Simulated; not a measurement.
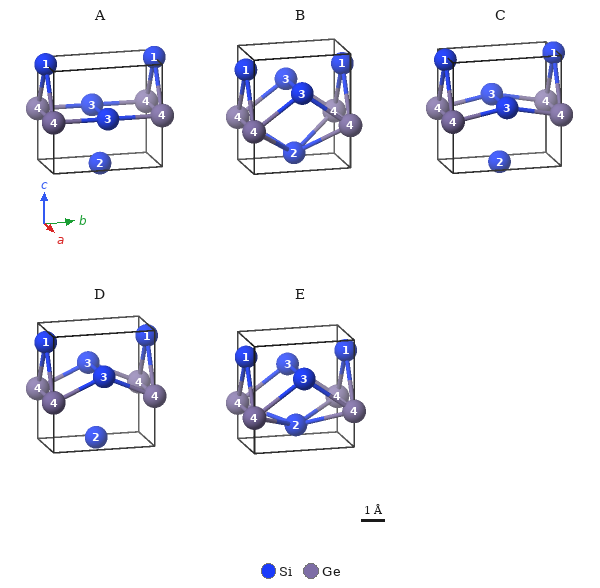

5 geometries from one relaxation of crystalline Si₃Ge (a generated structure, set up in Pmm2), in shuffled order. Style: ball-and-stick. Shown: the cell of the calculation, slightly off an axis.

Method: DFT PBE, scalar-relativistic, plane waves, PAW. (plane-wave cutoff 420 eV; k-point mesh 16 × 10 × 10; occupations gaussian; smearing width 0.1 eV; no spin polarisation; cell and atoms relaxed; force threshold 0.01 eV/Å; at most 80 steps)

### Put them in the order of the run, from the start to the converged end.

E, B, D, C, A. They are steps 0, 5, 8, 10, 20, at +199 meV per atom, +169 meV per atom, +121 meV per atom, +35.0 meV per atom relative to the last. The largest moves relative to the cell, 0.79 Å, are those of Si1, Si2, Si3 and Ge4. Si1 goes along +c. Largest moves by element: Si 0.79 Å, Ge 0.79 Å. The drawn cell changes as follows: a 2.848 → 2.709 Å (−4.9 %), b 4.619 → 5.034 Å (+9.0 %), c 4.932 → 4.720 Å (−4.3 %); the volume changes by −0.8 %. Among the contacts that change: Si1–Si3 2.835 → 3.706 Å, Si2–Ge4 2.835 → 3.706 Å, Si3–Ge4 2.835 → 2.517 Å, Si1–Si2 2.835 → 2.517 Å. Among the angles between lasting bonds that change: Ge4–Si3–Ge4 109.1° → 180.0°. The space group (tolerance 0.01 Å) goes from Pmm2 (No. 25) to Pmmm (No. 47). After 17 accepted moves (20 points after the start) the energy has fallen by 199 meV per atom. Largest force component: 0.26 eV/Å at the start, under 0.0001 eV/Å at the end. Pressure: −1.80 GPa at the start and 0.00 GPa at the end. The line search rejected the trial step at point 16 of the run, counted from 0. The SCF was repeated twice at an unchanged geometry on a basis and grid sized afresh for the cell, which shifted the energy by 0.3 meV per atom at most.

Timing: the PBE cell relaxation behind this (4 atoms in its input) took 16 min of wall time on one thread of Intel Xeon Platinum 8259CL (Skylake/Cascade Lake), with a peak memory of 0.85 GiB. Command: `dft run input.yaml --threads 1 --pin off --max-ram 2560MiB --backend cpu --events-out ev --progress --plain --runs-dir out`. The host was shared, so the time is rough. The program was a development build.
